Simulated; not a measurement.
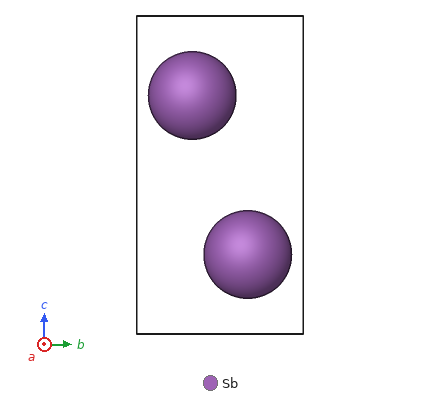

Sb (P6_3/mmc, No. 194): a calculation's starting geometry; the starting structure was generated, so it need not be a known form of this composition.

```cif
data_structure
_symmetry_space_group_name_H-M 'P 1'
_symmetry_Int_Tables_number 1
_cell_length_a 3.3151
_cell_length_b 3.3151
_cell_length_c 5.4818
_cell_angle_alpha 90.000
_cell_angle_beta 90.000
_cell_angle_gamma 120.000
_cell_volume 52.17
loop_
_atom_site_label
_atom_site_type_symbol
_atom_site_fract_x
_atom_site_fract_y
_atom_site_fract_z
_atom_site_occupancy
Sb1 Sb 0.33333 0.66667 0.25000 1
Sb2 Sb 0.66667 0.33333 0.75000 1
```

What will a projected-potential map along [100] show? Computed as the sum of neutral-atom potentials (tabulated electron scattering factors, B = 0.3 Å²) projected along the beam and smoothed by 0.25 Å; brighter is more positive.

Answer. The columns repeat on a rectangular net of 2.87 × 5.48 Å (plane group p2mg). All columns are alike (Sb). The shortest distance between visible columns is 2.87 Å in projection. Along the beam the structure repeats every 3.32 Å (by the cell; the image doesn't show it).

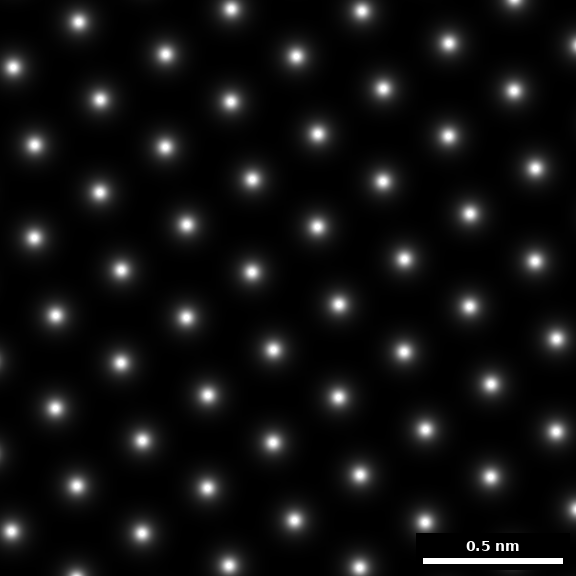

The simulated image.

The run behind this (2 atoms in its input) needed 7 s (wall time) on 2 threads (processor not recorded). The program was a development build.
